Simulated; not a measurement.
**GePb$_{15}$Se$_{16}$: density, localisation and related maps**

Input file:

```
crystal:
  lattice:
    - [-6.0737619556, 6.0737619556, -6.0737619556]
    - [-6.0737619556, -6.0737619556, 6.0737619556]
    - [6.0737619556, 6.0737619556, 6.0737619556]
  atoms:
    - { symbol: Ge, position: [0.0, 0.0, 0.0] }
    - { symbol: Pb, position: [0.7510506634, 0.2489493366, 0.0] }
    - { symbol: Pb, position: [0.7510506634, 0.0, 0.2489493366] }
    - { symbol: Pb, position: [0.5, 0.5, 0.0] }
    - { symbol: Pb, position: [0.4978986731, 0.2489493366, 0.2489493366] }
    - { symbol: Pb, position: [0.5, 0.0, 0.5] }
    - { symbol: Pb, position: [0.2489493366, 0.7510506634, 0.0] }
    - { symbol: Pb, position: [0.2489493366, 0.4978986731, 0.2489493366] }
    - { symbol: Pb, position: [0.2489493366, 0.2489493366, 0.4978986731] }
    - { symbol: Pb, position: [0.2489493366, 0.0, 0.7510506634] }
    - { symbol: Pb, position: [0.0, 0.7510506634, 0.2489493366] }
    - { symbol: Pb, position: [0.0, 0.5, 0.5] }
    - { symbol: Pb, position: [0.0, 0.2489493366, 0.7510506634] }
    - { symbol: Pb, position: [0.7510506634, 0.7510506634, 0.5021013269] }
    - { symbol: Pb, position: [0.7510506634, 0.5021013269, 0.7510506634] }
    - { symbol: Pb, position: [0.5021013269, 0.7510506634, 0.7510506634] }
    - { symbol: Se, position: [0.0, 0.0, 0.5] }
    - { symbol: Se, position: [0.75, 0.25, 0.5] }
    - { symbol: Se, position: [0.7606405262, 0.0, 0.7606405262] }
    - { symbol: Se, position: [0.5, 0.5, 0.5] }
    - { symbol: Se, position: [0.5, 0.25, 0.75] }
    - { symbol: Se, position: [0.5, 0.0, 0.0] }
    - { symbol: Se, position: [0.25, 0.75, 0.5] }
    - { symbol: Se, position: [0.25, 0.5, 0.75] }
    - { symbol: Se, position: [0.2393594738, 0.2393594738, 0.0] }
    - { symbol: Se, position: [0.2393594738, 0.0, 0.2393594738] }
    - { symbol: Se, position: [0.0, 0.7606405262, 0.7606405262] }
    - { symbol: Se, position: [0.0, 0.5, 0.0] }
    - { symbol: Se, position: [0.0, 0.2393594738, 0.2393594738] }
    - { symbol: Se, position: [0.7606405262, 0.7606405262, 0.0] }
    - { symbol: Se, position: [0.75, 0.5, 0.25] }
    - { symbol: Se, position: [0.5, 0.75, 0.25] }
basis:
  ecutwfc: 500
kpoints:
  mp_grid: { grid: [4, 4, 4] }
  band_path: { path: [[0.0, 0.0, 0.0], [0.5, 0.5, 0.5]], npoints: 1 }
hamiltonian:
  xc: r2scan
scf:
  occupations: { method: gaussian, width: 0.01 }
  n_extra_bands: 19
output:
  forces: true
  stress: true
  eigenvalues: true
  write_density: true
  write_potential: true
  elf: true
  volumetric_format: npy
```

Command:

```sh
dft run input.yaml --threads 8 --pin off --max-ram 22528MiB --backend cpu --events-out ev --progress --plain --runs-dir out
```

Below, planes, directions and counts refer to the conventional cell (a = 12.15 Å, b = 12.15 Å, c = 12.15 Å, α = 90.00°, β = 90.00°, γ = 90.00°).

Space group Im-3m; a generated structure, not necessarily the stable one; computed pressure about 2 GPa in this cell.

These are results of DFT r2SCAN, scalar-relativistic, plane waves, PAW, not measurements.

The density is the valence pseudo-density of a PAW calculation; it isn't the true density close to the nuclei.

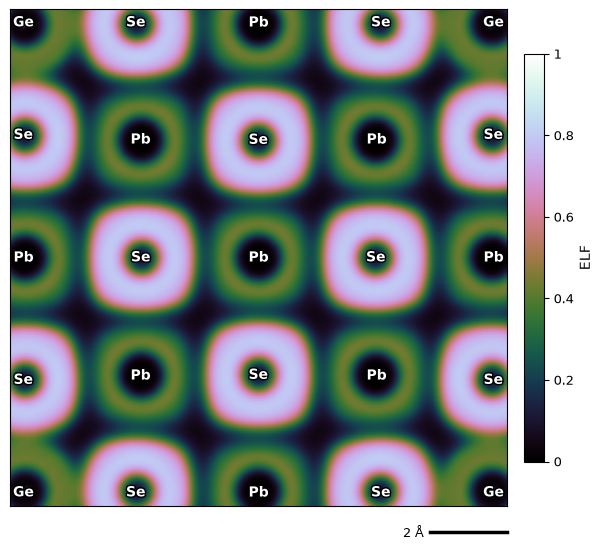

Figure 1. ELF on the (010) plane of the conventional cell.

> What do the fields say about this system?

The section cuts through Ge, Pb and Se sites. Ge–Se (2.91 Å): the ELF is about 0.45 at the midpoint. Pb–Se (3.05 Å): the ELF is about 0.30 at the midpoint. Pb–Se (3.17 Å): the ELF is about 0.25 at the midpoint.

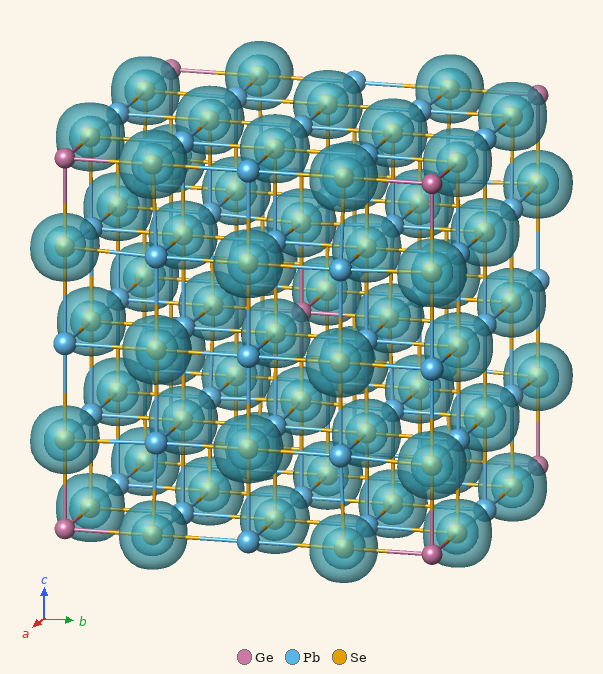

Figure 2. Isosurface of the electron localisation function at 0.75 (cyan), seen slightly off an axis. Core shells and regions of very low density are left out. Sticks mark near contacts.

> Identify the bonds, lone pairs and shells in this picture.

The surface consists of 32 regions wrapped around Se (the valence shell of each), counted in one cell of 64 atoms. Regions shared between cells count once. Along the contacts the grid gives the following. Pb–Se (3.03 Å): the ELF is about 0.30 at the midpoint.

> Does the calculation give a band gap?

It is gapped, with a Kohn–Sham gap of 0.45 eV on the k-point mesh, an upper bound to the gap of this method.

Cost: the run behind this (32 atoms in its input) needed 16 s on 8 threads of AMD EPYC 9R45 (Zen 5), with a peak memory of 12 GiB. The host was shared, and the program was a development build.
